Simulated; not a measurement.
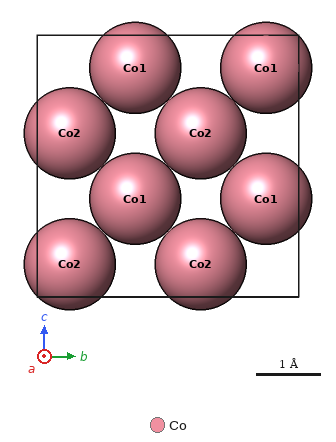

Figure 1. The structure as given in the input (spheres-only view of the cell 4 times as large as that of the calculation, set on its symmetry axes, along the a axis; atoms are numbered from 1 in the order of the input).

## Co: a failed or faulty run and its cure

System: Co (2 atoms in the cell).
Method of the first run: DFT, PBE, all-electron LAPW.

Text and figures count atoms from 1; the logs count them from 0 in places.

### Input, the first run
```yaml
crystal:
  lattice:
    - [0.0, 2.0593989676, 2.0593989676]
    - [2.0593989676, 0.0, 2.0593989676]
    - [2.0593989676, 2.0593989676, 0.0]
  atoms:
    - { symbol: Xx, position: [-0.125, -0.125, -0.125], spin: 1.7 }
    - { symbol: Co, position: [0.125, 0.125, 0.125], spin: 1.7 }
magnetization:
  spin_polarized: true
kpoints:
  mp_grid: { grid: [15, 15, 15] }
scf:
  occupations: { method: fermi_dirac, width: 0.05 }
  max_iter: 100
hamiltonian:
  xc: pbe
  pseudopotentials: { kind: all_electron, lapw: { basis_error: 0.001 } }
output:
  forces: true
  stress: true
  eigenvalues: true
  populations: true
```

Launched with:
```bash
dft run input.yaml --threads 1 --pin off --max-ram 3072MiB --backend cpu --events-out ev --progress --plain --runs-dir out
```

Hardware: 1 thread of Arm Neoverse V1, 24 GiB of memory available, shared host.

### Output (the first run)
```
Error: YAML parse error: error: line 7 column 17: `Xx` is not an element symbol (H … Og, case-exact)
 --> <input>:7:17
  |
5 |     - [2.0593989676, 2.0593989676, 0.0]
6 |   atoms:
7 |     - { symbol: Xx, position: [-0.125, -0.125, -0.125], spin: 1.7 }
  |                 ^ `Xx` is not an element symbol (H … Og, case-exact)
8 |     - { symbol: Co, position: [0.125, 0.125, 0.125], spin: 1.7 }
9 | magnetization:
  |
```

Q: What should be changed in this input?

A: This input holds a deliberate fault: an unknown element (`crystal.atoms[0].symbol`). The program refused the input: “YAML parse error: error: line 7 column 17: `Xx` is not an element symbol (H … Og, case-exact) --> <input>:7:17 | 5 | - [2.0593989676, 2.0593989676, 0.0] 6 | atoms: 7 | - { symbol: Xx, position: [-0.125, -0.125, -0.125], spin: 1.7 } | ^ `Xx` is not an element symbol (H … Og, case-exact) 8 | - { symbol: Co, position: …”

A run of the same system that converges differs from this input as follows (lines with − go, lines with + come):
```diff
-    - { symbol: Xx, position: [-0.125, -0.125, -0.125], spin: 1.7 }
+    - { symbol: Co, position: [-0.125, -0.125, -0.125], spin: 1.7 }
-  max_iter: 100
```

### Output, shortened to warnings, some set-up lines, iterations and results (the second run)
```
WARN: the starting moments were not kept: the SCF closed with an absolute magnetisation of 2.6e-6 μB, where they sum to 3.4 μB in size (2 sites). That is at most 0.1 of that sum. Measured as dr2_m measures the in/out step, that magnetisation stands 1.2e-12 eV from none, at or under the dr2_threshold of 1.0e-7 eV: it is no larger than a step whose dr2_m would equal this threshold. The system may …
Basis set: ecut = 651.4156436063485 eV, 645 PW (Γ), exchange–correlation at level 2
Symmetry: 48 space group operations
k-points: 120 of 3375
Initial density: superposition of atomic densities (chi_scale 0.1, normalization cell)
[...]
SCF iter   1: F=—  HF=-75827.369173 eV  |F-HF|=—  |Δ(HF+E_count)|=         —  Δρ=1.38e-1 (↑1.03e-1 ↓1.38e-1)  dr2=7.54e-1  dr2_m=2.19e0  M=0.653 μB ∫|m|=0.654 μB  β_m=0.30  …
SCF iter   2: F=—  HF=-75827.215121 eV  |F-HF|=—  |Δ(HF+E_count)|=   1.54e-1  Δρ=1.05e-1 (↑7.97e-2 ↓1.05e-1)  dr2=4.59e-1  dr2_m=1.29e0  M=0.477 μB ∫|m|=0.477 μB  β_m=0.65  …
SCF iter   3: F=—  HF=-75826.933228 eV  |F-HF|=—  |Δ(HF+E_count)|=   2.82e-1  Δρ=1.35e-2 (↑1.35e-2 ↓8.07e-3)  dr2=7.98e-2  dr2_m=2.97e-3  M=0.004 μB ∫|m|=0.020 μB  β_m=0.54  …
SCF iter   4: F=—  HF=-75826.860286 eV  |F-HF|=—  |Δ(HF+E_count)|=         —  Δρ=6.03e-3 (↑6.03e-3 ↓3.65e-3)  dr2=1.29e-2  dr2_m=1.35e-3  M=0.005 μB ∫|m|=0.017 μB  β_m=0.77  …
SCF iter   5: F=—  HF=-75826.860314 eV  |F-HF|=—  |Δ(HF+E_count)|=   2.75e-5  Δρ=2.60e-3 (↑2.60e-3 ↓2.51e-3)  dr2=5.14e-3  dr2_m=1.96e-5  M=0.007 μB ∫|m|=0.011 μB  β_m=0.88  …
SCF iter   6: F=—  HF=-75826.859737 eV  |F-HF|=—  |Δ(HF+E_count)|=   5.76e-4  Δρ=5.58e-4 (↑5.58e-4 ↓3.57e-4)  dr2=1.34e-4  dr2_m=6.10e-6  M=-0.002 μB ∫|m|=0.002 μB  β_m=0.94  …
SCF iter   7: F=—  HF=-75826.859715 eV  |F-HF|=—  |Δ(HF+E_count)|=   2.24e-5  Δρ=4.20e-5 (↑3.99e-5 ↓4.20e-5)  dr2=4.57e-7  dr2_m=6.53e-8  M=-0.000 μB ∫|m|=0.000 μB  β_m=0.97  …
SCF iter   8: F=—  HF=-75826.859716 eV  |F-HF|=—  |Δ(HF+E_count)|=   4.73e-7  Δρ=8.32e-6 (↑8.32e-6 ↓8.06e-6)  dr2=2.27e-8  dr2_m=1.82e-9  M=0.000 μB ∫|m|=0.000 μB  β_m=0.99  …
SCF iter   9: F=—  HF=-75826.859716 eV  |F-HF|=—  |Δ(HF+E_count)|=   4.71e-9  Δρ=1.94e-6 (↑1.71e-6 ↓1.94e-6)  dr2=1.34e-9  dr2_m=6.18e-12  M=-0.000 μB ∫|m|=0.000 μB  β_m=0.99 …
SCF iter  10: F=-75826.859716 eV  HF=-75826.859716 eV  |F-HF|=1.46e-11  |Δ(HF+E_count)|=  2.62e-10  Δρ=3.26e-7 (↑3.26e-7 ↓2.11e-7)  dr2=2.02e-11  dr2_m=2.13e-12  M=0.000 μB …
SCF 1 converged in 10 iterations: F = -75826.859716 eV  dr2 = 2.02e-11
WARN: the starting moments were not kept: the SCF closed with an absolute magnetisation of 2.6e-6 μB, where they sum to 3.4 μB in size (2 sites). That is at most 0.1 of that sum. Measured as dr2_m measures the in/out step, that magnetisation stands 1.2e-12 eV from none, at or under the …
the search or the solves at the SCF's close seem to have found levels that the self-consistency loop had missed (the run counts 1). By its estimate they hold under 1e-12 electrons; where the run keeps them, the occupations were computed again with them
SCF converged after 10 iterations
Magnetization: 0.0000 μB (25.0000 up, 25.0000 down)
Absolute magnetization: 0.0000 μB (∫|ρ↑−ρ↓|)
Spin contamination: 0.0000 ħ² per cell (⟨S²⟩ above its minimum at these occupations)
Per-site moments (μB) at R_I (Å): [(8.742444066456301e-7, 0.8917458979464676), (8.742444066456301e-7, 0.8917458979464676)]
Free energy (F): -75826.859716 eV
Harris-Foulkes:  -75826.859716 eV  (|F-HF|=1.46e-11)
Internal energy: -75826.844067 eV  (E = F + TS)
E sigma→0 (E₀):  -75826.851891 eV
Entropy (-TS):   -0.015648 eV (-7.824 meV/atom)
Fermi energy:    25.397096 eV
--- Per-component energies (eV) ---
  E_band       = -12643.788636
  E_kinetic    = 77031.904864
  E_xc         = -3261.494082
[...]
```

### The two runs side by side

| quantity | the first run | the second run |
| --- | --- | --- |
| outcome | refused | converged |
| free energy per atom (eV) | – | −37913.4299 |
| net moment of the cell (μB) | – | 0.00 |
| absolute moment of the cell (μB) | – | 0.00 |
| pressure (GPa) | – | 237.40 |
| volume per atom (Å³) | – | 8.73 |
| largest force (eV/Å) | – | 0.000 |
| SCF iterations | – | 10 |
| irreducible k-points | – | 120 |
| plane waves at Γ | – | 645 |

Notes on the second run: Warnings of the run: starting moments were lost or changed. The cell is under a pressure of 237 GPa at this level, so it is not at its volume of zero pressure.
